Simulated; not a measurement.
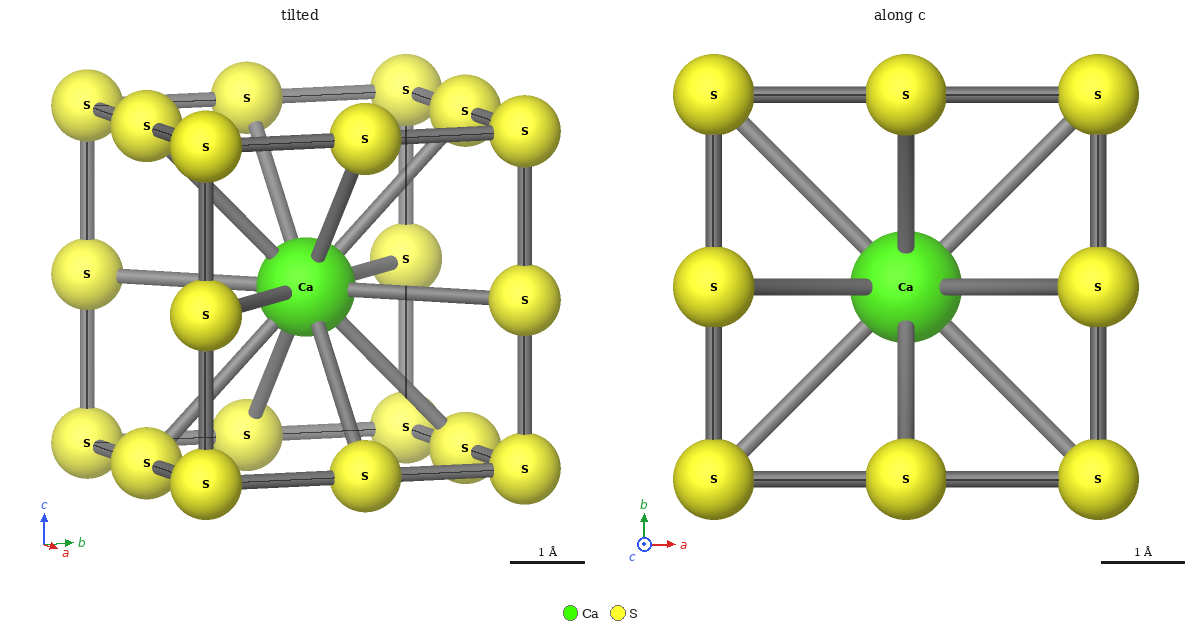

An orthographic ball-and-stick view of the structure, slightly off an axis and along the c axis. The conventional unit cell is drawn as a box. Cell: a = 4.65 Å, b = 4.65 Å, c = 4.65 Å, α = 90.00°, β = 90.00°, γ = 90.00°.

Its origin is a random cell made by a generator, so it need not be a real form of the compound. Earlier steps of the study may have refined or changed the cell and positions. The program was used for an electronic-structure calculation on it.

Question: In words:

Answer: This is CaS4. Its lattice is primitive cubic, its space group Pm-3m (No. 221). Cell content 1 Ca, 4 S; Z = 1. The neighbours of Ca are twelve S in a cuboctahedral arrangement at about 3.3 Å. S takes two kinds of site: 3d with four Ca and two S in a distorted octahedral arrangement (about 3.3 Å to Ca, 2.3 Å to S); 1a with six S in an octahedral arrangement at about 2.3 Å. The bonds build a three-dimensional framework.

Results below were computed with DFT PBE, scalar-relativistic, plane waves, PAW; the settings were wavefunction cutoff 420 eV, an 8×8×8 mesh of k-points, Gaussian smearing of 0.1 eV, no spin polarisation.

Question: What is the band gap, if any?

Answer: No gap: in this calculation bands cross the Fermi level.

Question: How charged are the atoms, by the Bader scheme?

Answer: Ca +1.56 e; S -0.56 to +0.11 e.

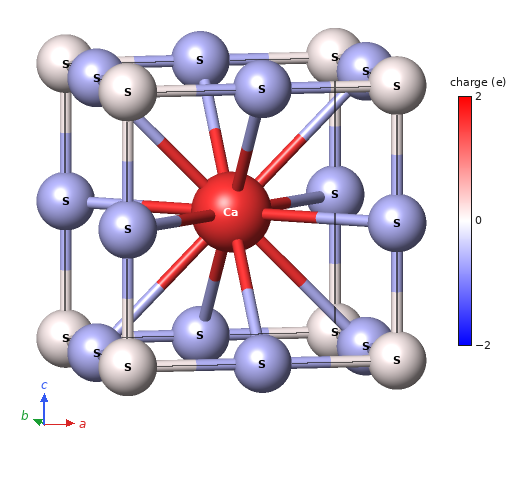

The atoms coloured by those charges. The run's cell of 5 atoms is drawn.

Question: Does this geometry sit at a stationary point of the energy?

Answer: Yes. All forces vanish to within 0.01 eV/Å. The pressure is 0.0 GPa, close to zero.

Time and hardware: the PBE single point behind this (5 atoms in its input) took 41 s (wall time) on one thread of Intel Xeon Platinum 8488C (Sapphire Rapids), with a peak memory of 0.46 GiB. Command: `dft run input.yaml --threads 1 --pin off --max-ram 2048MiB --backend cpu --events-out ev --progress --plain --runs-dir out`. The host was shared, and the program was a development build.
